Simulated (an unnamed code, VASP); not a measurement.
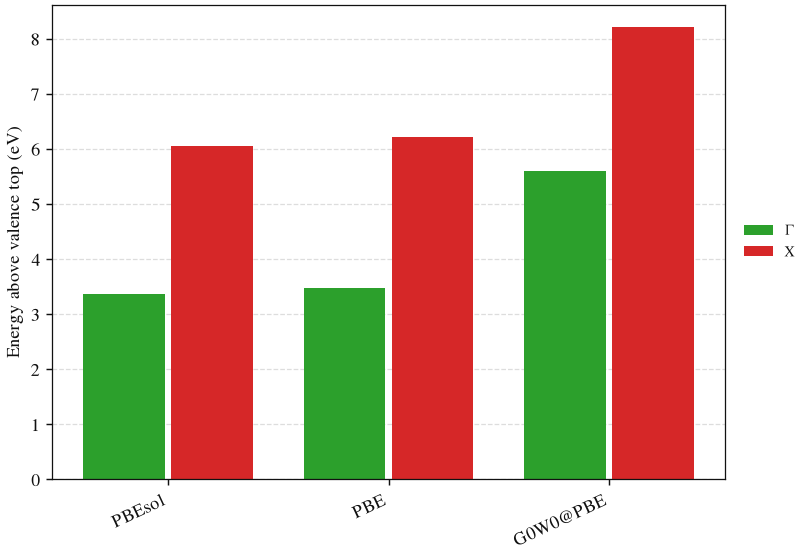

Lowest conduction level at each named k point, counted from the valence-band top at Γ, by several methods on one cell of zincblende MgO, space group F-43m (No. 216), 2 atoms in the primitive cell; cubic a = 4.612 Å. All runs are without spin-orbit coupling and carry no moments.

Q: How do the methods rank at Γ?

A: From low to high: PBEsol 3.36, PBE 3.48, G0W0@PBE 5.59 eV.

Q: Do the methods agree on which of these conduction levels is lowest?

A: Yes: all put it at Γ.

```csv
method,program,Γ (eV),X (eV)
PBEsol,unnamed code,3.36,6.05
PBE,unnamed code,3.48,6.21
G0W0@PBE,VASP,5.59,8.21
```

Settings. PBEsol: unnamed-code PAW, 10×10×10 k mesh, 420 eV cutoff, Fermi-Dirac smearing of 0.05 eV (unnamed code). PBE: unnamed-code PAW, 10×10×10 k mesh, 420 eV cutoff, Fermi-Dirac smearing of 0.05 eV (unnamed code). G0W0@PBE: PBE, VASP PAW PBE potentials, release 64 (Mg_GW, O_GW), 6×6×6 k mesh, 450 eV cutoff, Gaussian smearing of 0.01 eV (VASP 6.6.1), G0W0 with cutoff of the response function 150 eV, frequency points 48, empty bands 102 and GW iterations 1.

The runs come from different programs and meshes, which adds differences of its own. The usual form of MgO is rocksalt. LDA, GGA and most meta-GGA functionals understate gaps. PBEsol: the PAW data sets were made with another functional. G0W0@PBE: bands, screening cutoff and mesh are small and nothing is extrapolated, so the quasiparticle values aren't converged. The GW values are at finite bands, cutoffs and mesh, short of the basis limit.

Wall times: PBE single point in the unnamed code, 0.95 s on one thread of Intel Xeon at 2.3 GHz; PBEsol single point in the unnamed code, 1.1 s on 2 threads of Intel Xeon at 2.7 GHz. The times give a sense of scale, and aren't a controlled comparison. The hosts were shared, so the times are rough. The unnamed code was a development build.
